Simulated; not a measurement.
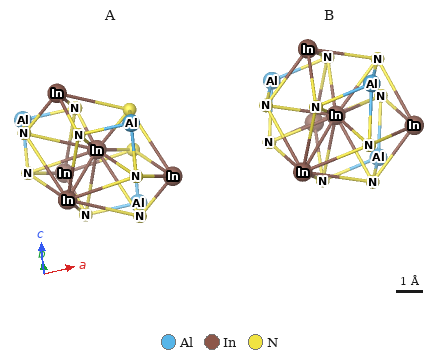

Two geometries of crystalline AlIn₂N₃ (a generated structure, set up in R-3m) (coarse preliminary run), drawn at one scale. One is the start of a relaxation, the other its converged end. A ball-and-stick model of the atoms within 4.2 Å of the atom that moves most (axes of the cell of the calculation), seen from a free direction.

Computed with DFT PBE, scalar-relativistic, plane waves, PAW. (plane-wave cutoff 420 eV; k-point mesh 6 × 6 × 6; occupations gaussian; smearing width 0.1 eV; no spin polarisation; cell and atoms relaxed; force threshold 0.04 eV/Å; at most 70 steps)

Question: Which of the two is the end point?

Answer: Structure A is the relaxed one. The largest moves relative to the cell, 0.25 Å, are those of In atoms. N and Al stay in place. The drawn cell changes as follows: a = b = c 4.901 → 4.303 Å (−12.2 %), α 65.4° → 83.7°, β 65.4° → 83.7°, γ 65.4° → 83.7°; the volume changes by −15.8 %. Some distances before and after: In–N 2.800 → 2.187 Å, In–In 2.970 → 2.633 Å, Al–N 2.451 → 2.151 Å, In–N 3.036 → 3.158 Å. The space group stays R-3m (No. 166). The energy falls by 1002 meV per atom in 10 accepted moves (12 points after the start). The largest force component goes from 0.33 to 0.0016 eV/Å. Pressure: −12.05 GPa at the start and 0.03 GPa at the end. The SCF was repeated twice at an unchanged geometry on a basis and grid sized afresh for the cell, which shifted the energy by 4.5 meV per atom at most. Cost: 2.8 min on 1 thread of Intel(R) Xeon(R) Processor @ 2.50GHz (Skylake/Cascade Lake), with other jobs on the host, peak memory 0.44 GiB.
